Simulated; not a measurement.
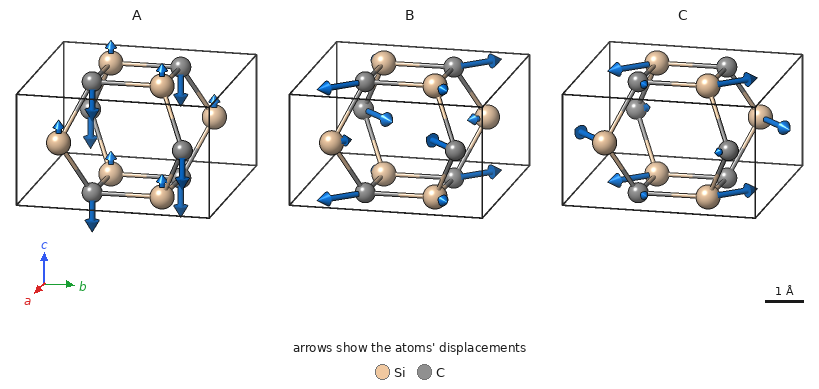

Modes of solid SiC (a generated structure), space group P4₂/mnm (No. 136), at the zone centre. The blue arrows give the relative displacements of the atoms. Style: ball-and-stick. Shown: the cell of the calculation, slightly off an axis.

Computed with an electronic-structure code, DFT PBE, scalar-relativistic, plane waves, PAW.

Frequencies are those without the non-analytic (LO–TO) term.

### Give the symmetry species and the selection rules of each.

A is A₂u, infrared-active by symmetry (838 cm⁻¹). B is A₁g, Raman-active by symmetry (860 cm⁻¹). C is A₂g, silent by symmetry (neither infrared- nor Raman-active) (431 cm⁻¹). The crystal has a centre of inversion, so no mode is both.

Run time: the PBE phonon run behind this took 6.1 min of wall time on one thread of Arm Neoverse V2, with a peak memory of 1.7 GiB. The host was shared, so the time is rough. The program was a development build.
